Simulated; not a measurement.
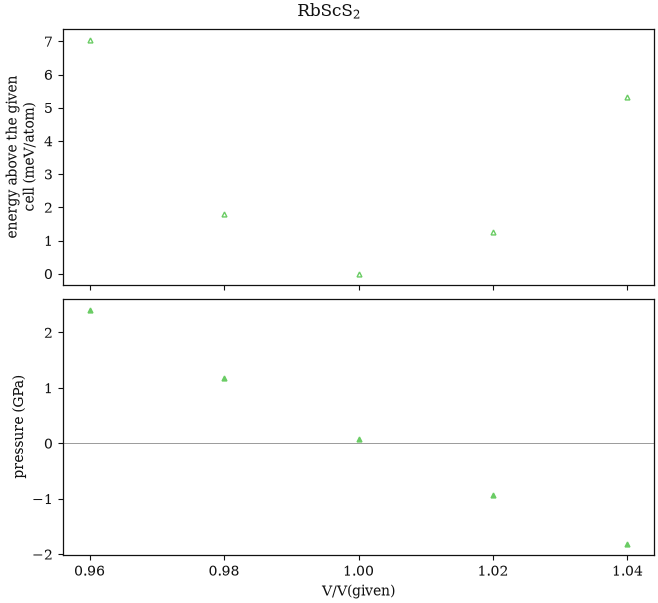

Plotted: energy above the given cell and pressure against V/V(given) for RbScS₂, space group R-3m (No. 166) (cell built by us, not taken from a database).

Cell as given: a = 7.829 Å, b = 7.829 Å, c = 7.829 Å, α = 28.15°, β = 28.15°, γ = 28.15°; 4 atoms.

How it was computed, with an electronic-structure code: plane-wave density functional theory, PAW datasets, Gaussian smearing 0.05 eV: equation of state, the given zero-pressure cell scaled in volume with shape and atoms relaxed (as far as symmetry leaves them free). Level: PBE with D3(BJ), no spin polarisation. The state reached is without moments.

- exact exchange fraction: 0
- fraction rule: fixed
- exchange screening: 0 1/Å
- wave cutoff: 420 eV
- k mesh: 8×8×8

V(given) is 23.58 Å³/atom.

Question: Where is the energy above the given cell lowest, and are there other minima?

Answer: The lowest computed point is at V/V(given) 1.00 (0.00 meV/atom), and no other minimum shows.

Question: What does the pressure do across the range?

Answer: It falls from 2.40 GPa at V/V(given) 0.96 to −1.81 GPa at 1.04, and changes sign near 1.00.

The computed values:

```
V/V(given)  energy above the given cell (meV/atom)  pressure (GPa)
      0.96                                    7.03            2.40
      0.98                                    1.80            1.17
      1.00                                    0.00            0.07
      1.02                                    1.27           -0.93
      1.04                                    5.31           -1.81
```

Timing: 5 of the runs behind this (inputs of 4 atoms) took 7.8 to 8.8 s of wall time each (median 8 s), on 4 threads of Arm Neoverse V1. Launch command: `dft run input.yaml --threads 4 --pin off --max-ram 8192MiB --backend cpu --events-out ev --progress --plain --runs-dir out`. The hosts were shared with other jobs. The program was a development build.
